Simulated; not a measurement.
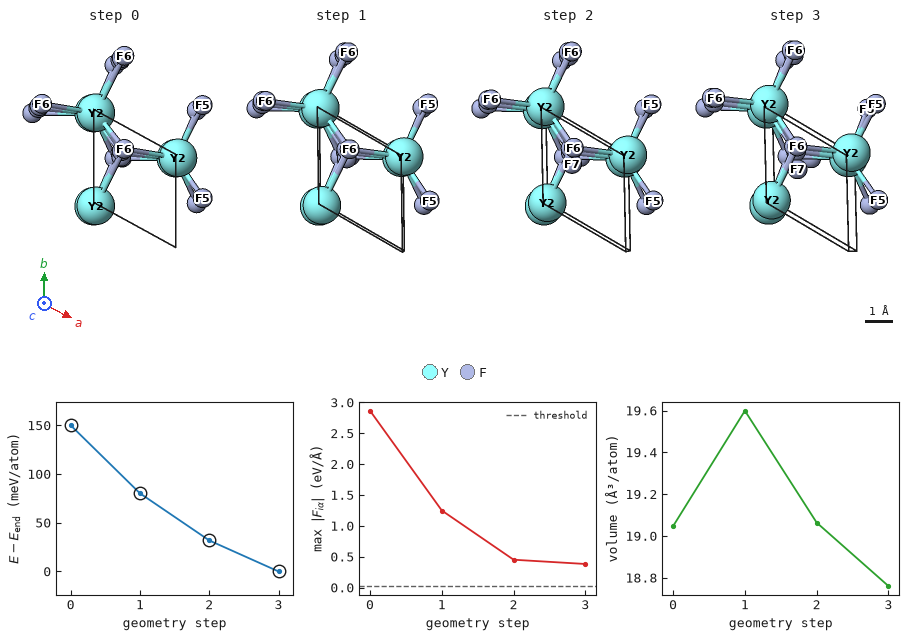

Frames of a relaxation of crystalline YF3 (a generated structure, set up in P1) (coarse preliminary run), marked on the history of the run. The picture is a ball-and-stick view of the cell of the calculation, seen along the c axis.

Level of theory: DFT PBE, scalar-relativistic, plane waves, PAW.

Input file:
```yaml
crystal:
  lattice:
    - [3.4725298069, 0.0451379861, -0.0194123923]
    - [-1.6971742608, 3.001685723, 0.0113477351]
    - [-0.0819863508, 0.0080054005, 14.5125745831]
  atoms:
    - { symbol: "Y", position: [-0.0002440575, 0.9600728216, 0.2526732527], spin: 0.16 }
    - { symbol: "Y", position: [0.0258119878, 0.9763153431, 0.7286332423], spin: 0.16 }
    - { symbol: F, position: [0.2530739471, 0.5975504548, 0.1640758783] }
    - { symbol: F, position: [0.3419763539, 0.7176249241, 0.6659535311] }
    - { symbol: F, position: [0.3258408437, 0.6883600189, 0.3367945534] }
    - { symbol: F, position: [0.3728063889, 0.7561373304, 0.8316252111] }
    - { symbol: F, position: [0.3351379085, 0.6541981392, 0.5045809901], spin: 0.55 }
    - { symbol: F, position: [0.3455966276, 0.6497409679, 0.015663341], spin: 0.55 }
basis:
  ecutwfc: 420
kpoints:
  mp_grid: { grid: [6, 6, 2] }
hamiltonian:
  xc: pbe
scf:
  occupations: { method: gaussian, width: 0.2 }
  lower_state_search: "off"
output:
  forces: true
  stress: true
  eigenvalues: true
  populations: true
magnetization:
  spin_polarized: true
relax:
  adjacent_minimum: "off"
  f_tol: 0.025
  max_steps: 60
  cell: { stress_tol: 0.25 }
```

Launched with:
```bash
dft run input.yaml --threads 1 --pin off --max-ram 2560MiB --backend cpu --events-out ev --progress --plain --runs-dir out
```

Question: Describe the path.

Answer: The run was cut off at its time limit before the relaxation converged, so the last structure is only a point on the way. The atom that moves furthest relative to the cell is F7 (0.49 Å along −b). By element the largest moves are F 0.49 Å, Y 0.34 Å. The drawn cell changes as follows: a 3.473 → 3.540 Å (+1.9 %), b 3.448 → 3.563 Å (+3.3 %), c 14.513 → 14.048 Å (−3.2 %), α 89.6° → 89.7°, β 90.6° → 92.7°, γ 118.7° → 122.0°; the volume changes by −1.5 %. Near-neighbour distances that change, for instance: Y2–F6 2.795 → 2.490 Å, Y2–F4 1.950 → 2.160 Å, Y2–F6 (another image) 2.522 → 2.358 Å, Y1–F3 2.602 → 2.480 Å. Bond angles that change, for instance: F6–Y2–F6 85.4° → 98.8°, Y2–F6–Y2 85.4° → 98.8°, F6–Y2–F6 93.1° → 101.9°. The space group stays P1 (No. 1). The energy falls by 150 meV per atom in 3 geometry steps. Largest force component: 2.9 eV/Å at the start, 0.38 eV/Å at the end. Pressure: 1.37 GPa at the start and −0.30 GPa at the end. The program noted that the starting moments weren't kept. From step 0 to 1: Y2 moves most (0.17 Å), volume +2.9 %, energy −69.8 meV per atom. From step 1 to 2: F7 moves most (0.20 Å), volume −2.7 %, energy −48.4 meV per atom. From step 2 to 3: F7 moves most (0.21 Å), volume −1.6 %, energy −31.9 meV per atom.

```tsv
step	E − E(0), meV/atom	largest force component, eV/Å	pressure, GPa	volume, Å³/atom
0	0.00	2.8665	1.37	19.047
1	-69.84	1.2496	1.03	19.599
2	-118.20	0.4520	0.03	19.064
3	-150.05	0.3828	-0.30	18.760
```

Limits of the set-up: without a dispersion correction the spacing of layers or molecules that only dispersion holds together is unreliable.

The PBE cell relaxation behind this (8 atoms in its input) was stopped at its time limit after 9.3 min of wall time on one thread of Intel Xeon Platinum 8488C (Sapphire Rapids), with a peak memory of 0.62 GiB. The host was shared with other jobs. The program was a development build.
